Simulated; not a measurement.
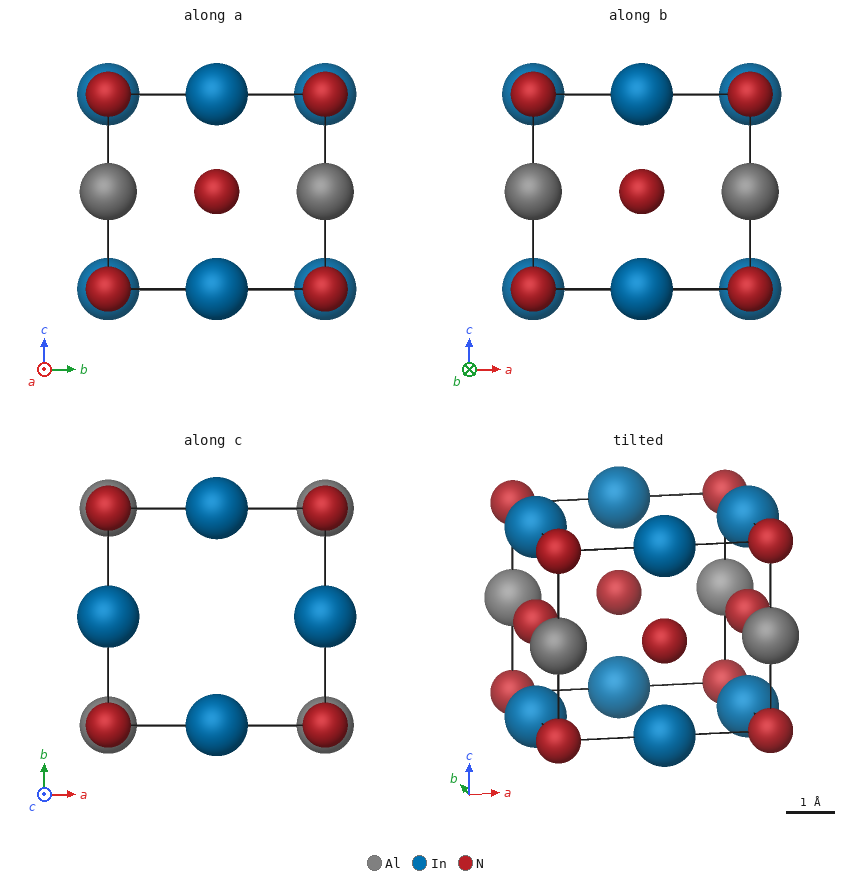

Spheres-only drawing of the structure, looking along the a axis, along the b axis, along the c axis and slightly off an axis. The conventional unit cell is outlined; an atom on or near a face, edge or corner is repeated at each equivalent position.

Lattice parameters: a = 4.597 Å, b = 4.597 Å, c = 4.128 Å, α = 90.00°, β = 90.00°, γ = 90.00°. Put a along x and b in the xy plane.

Question: From the views, write a POSCAR file.

Answer:
```
Al In N
1.0
     4.597    0.000    0.000
     0.000    4.597    0.000
     0.000    0.000    4.128
Al In N
1 2 3
Direct
  0.0000 0.0000 0.5000
  0.0000 0.5000 0.0000
  0.5000 0.0000 0.0000
  0.0000 0.5000 0.5000
  0.5000 0.0000 0.5000
  0.0000 0.0000 0.0000
```

The model was built from a random cell made by a generator, so it need not be a real form of the compound. A relaxation with the program, DFT PBE, scalar-relativistic, plane waves, PAW gave the geometry drawn.

The PBE cell relaxation behind this (6 atoms in its input) needed 2.1 min of wall time on one thread of Intel Xeon at 2.5 GHz (Skylake/Cascade Lake), with a peak memory of 0.5 GiB. The host was shared with other jobs. The program was a development build.
